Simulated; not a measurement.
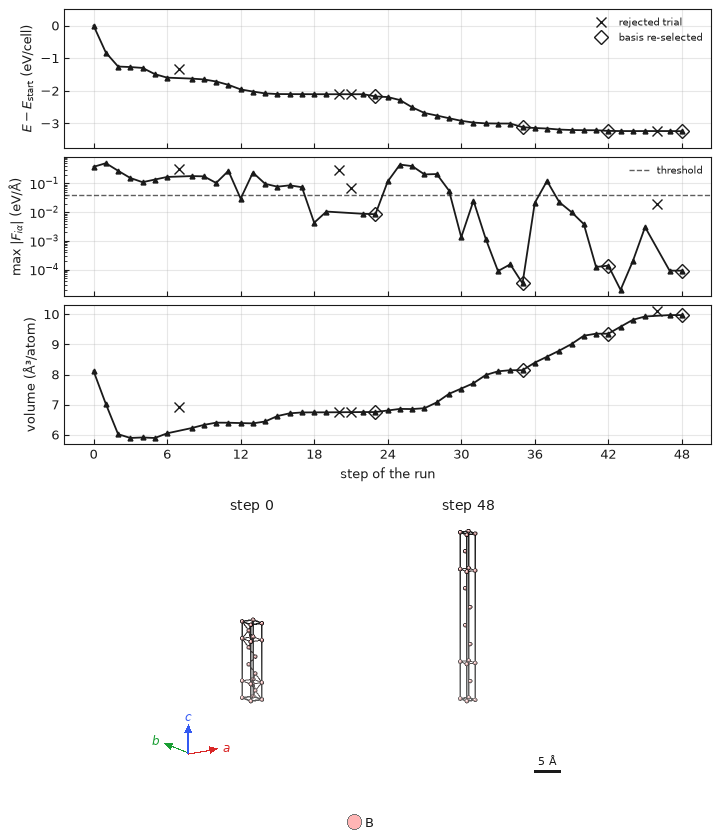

First and last geometry of a relaxation of solid B (built on the samarium (9R)_166 type) (coarse preliminary run), with the history of the run. Style: ball-and-stick. Shown: the conventional cell (3 times the calculation's cell), from a free direction. Lengths and directions refer to the drawn axes.

Case: samarium (9R) type (R-3m, No. 166).

All numbers below come from DFT PBEsol, scalar-relativistic, plane waves, PAW. (plane-wave cutoff 420 eV; k-point mesh 9 × 9 × 9; occupations gaussian; smearing width 0.1 eV; no spin polarisation; cell and atoms relaxed; force threshold 0.04 eV/Å; at most 70 steps)

**Read the history and describe the run.**

It converged. After 40 accepted moves (48 points after the start) the energy has fallen by 3.238 eV per cell of the calculation. Largest force component: 0.38 eV/Å at the start, under 0.0001 eV/Å at the end. The pressure goes from −43.79 to 0.02 GPa. The line search rejected the trial steps at points 7, 20, 21, 46 of the run, counted from 0. At 4 points the geometry stayed and the basis and grid were re-selected for the new cell (energy shift of 0.111 eV per cell of the calculation at most each time). The atoms keep their places relative to the cell (all moves are under 0.005 Å). The volume changes by +22.9 %, with a = b 2.266 → 1.702 Å (−24.9 %), c 16.425 → 35.789 Å (+117.9 %). Among the contacts that change: B–B 2.245 → 4.097 Å, B–B 2.266 → 1.702 Å. The space group stays R-3m (No. 166). The run took about 50 core-seconds on a shared host.

```tsv
step	E − E(0), meV/atom	largest force component, eV/Å	pressure, GPa	volume, Å³/atom	note
0	0.00	0.3803	-43.79	8.113	
1	-275.03	0.5088	-32.70	7.022	
2	-417.86	0.2774	-3.60	6.018	
3	-423.31	0.1551	2.99	5.892	
4	-432.18	0.1110	4.59	5.909	
5	-495.87	0.1371	11.14	5.891	
6	-531.59	0.1687	8.23	6.047	
7	-446.18	0.3257	-27.10	6.906	rejected
8	-541.37	0.1809	1.42	6.221	
9	-549.82	0.1771	-2.46	6.326	
10	-571.01	0.1045	-4.43	6.401	
12	-651.83	0.0297	-0.46	6.387	
14	-692.71	0.0973	9.00	6.439	
16	-700.03	0.0861	-0.56	6.711	
18	-700.94	0.0043	-0.44	6.743	
20	-700.19	0.2853	3.84	6.768	rejected
22	-701.09	0.0088	0.00	6.753	
24	-729.90	0.1175	2.31	6.805	
26	-835.17	0.4022	7.45	6.852	
28	-918.97	0.2130	8.72	7.074	
30	-972.77	0.0013	4.24	7.532	
32	-999.13	0.0012	0.74	7.984	
34	-1000.69	0.0002	0.13	8.143	
36	-1046.61	0.0211	1.32	8.394	
38	-1062.25	0.0224	1.96	8.793	
40	-1068.88	0.0039	-0.29	9.289	
42	-1075.99	0.0001	0.81	9.356	same geometry, new basis
44	-1077.77	0.0002	0.08	9.817	
46	-1076.48	0.0185	-0.11	10.100	rejected
48	-1079.24	0.0001	0.02	9.974	same geometry, new basis
```
